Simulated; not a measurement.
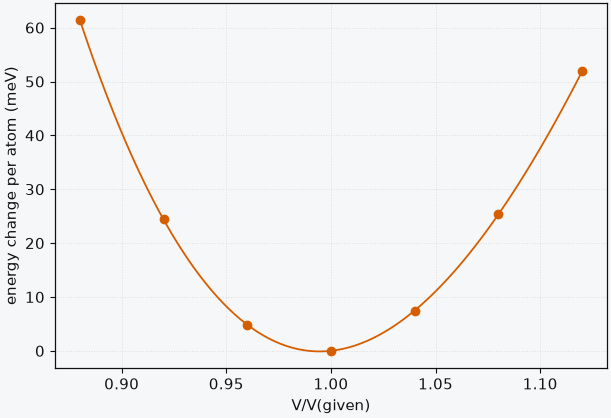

The figure shows the energy change per atom against V/V(given).

Calculation: plane-wave DFT, scalar-relativistic PAW made under PBE with cores redone for the functional, no dispersion; the given relaxed cell is scaled uniformly, energy at zero smearing counts from the unscaled cell, pressure at the given Fermi-Dirac smearing is positive in compression. Level: BLYP, no spin polarisation.

For which of these solids was it computed?
A. Sc, P6_3/mmc (No. 194), 25.1 Å³/atom
B. Rb, P6_3/mmc (No. 194), 95.7 Å³/atom
C. Mo, P6/mmm (No. 191), 16.8 Å³/atom
D. Au, Pm-3m (No. 221), 22.3 Å³/atom

A, Sc: energy change per atom from 0.00 meV to 61.44 meV, V0 24.92 Å³/atom, B0 50 GPa. The others give: Mo, energy change per atom from 0 meV to 198 meV, V0 16.78 Å³/atom, B0 213 GPa; Au, energy change per atom from 0 meV to 110 meV, V0 22.33 Å³/atom, B0 81.9 GPa; Rb, energy change per atom from 0.00 meV to 12.53 meV, V0 95.75 Å³/atom, B0 2.32 GPa.

Timing: 28 timed runs behind this (BLYP equation of state) needed 0.83 to 5.9 s of wall time each (median 2.5 s), on 2 threads of Arm Neoverse V1 or Arm Neoverse V2 (where recorded). Some hosts were shared with other jobs. The program was a development build.
